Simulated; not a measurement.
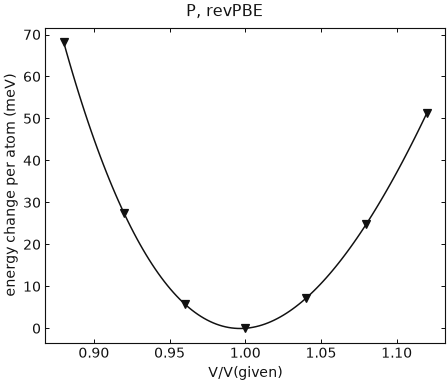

The plot gives the computed energy change per atom against V/V(given) for P, space group P6_3/mmc (No. 194).

Structure:
```
P
1.0
     2.63754    0.00000    0.00000
    -1.31877    2.28418    0.00000
     0.00000    0.00000    9.88775
P
4
Direct
  0.00000 0.00000 0.00000
  0.00000 0.00000 0.50000
  0.33333 0.66667 0.25000
  0.66667 0.33333 0.75000
```

How it was computed, with an electronic-structure code: plane-wave DFT, scalar-relativistic PAW made under PBE with cores redone for the functional, no dispersion; the given relaxed cell is scaled uniformly, energy at zero smearing counts from the unscaled cell, pressure at the given Fermi-Dirac smearing is positive in compression. Level: revPBE, no spin polarisation.

wave cutoff 420 eV; smearing width 0.1 eV; k mesh 15×15×4.

V(given) is 14.89 Å³/atom.

This calculation gives: equilibrium volume 14.84 Å³/atom and bulk modulus 87.8 GPa.

Now the level changes from revPBE to LDA, each curve being scaled from that level's own relaxed cell. The second calculation uses k mesh 18×18×5. How do these quantities change?

The equilibrium volume falls from 14.84 to 13.98 Å³/atom (−5.8 %) and the bulk modulus rises from 87.8 to 103.1 GPa (+17 %). As usual, the local density approximation binds more tightly than this gradient-corrected functional.

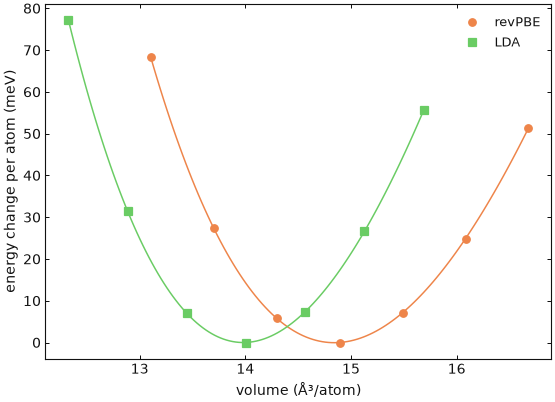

The two results together.

V0 and the bulk modulus come from third-order Birch–Murnaghan fits.

Time and hardware: 14 timed runs behind this (inputs of 4 atoms) took 2.4 to 4.5 s of wall time each (median 3.4 s), on 2 threads of Arm Neoverse V1 (where recorded). Some hosts were shared, so the times are rough. The program was a development build.
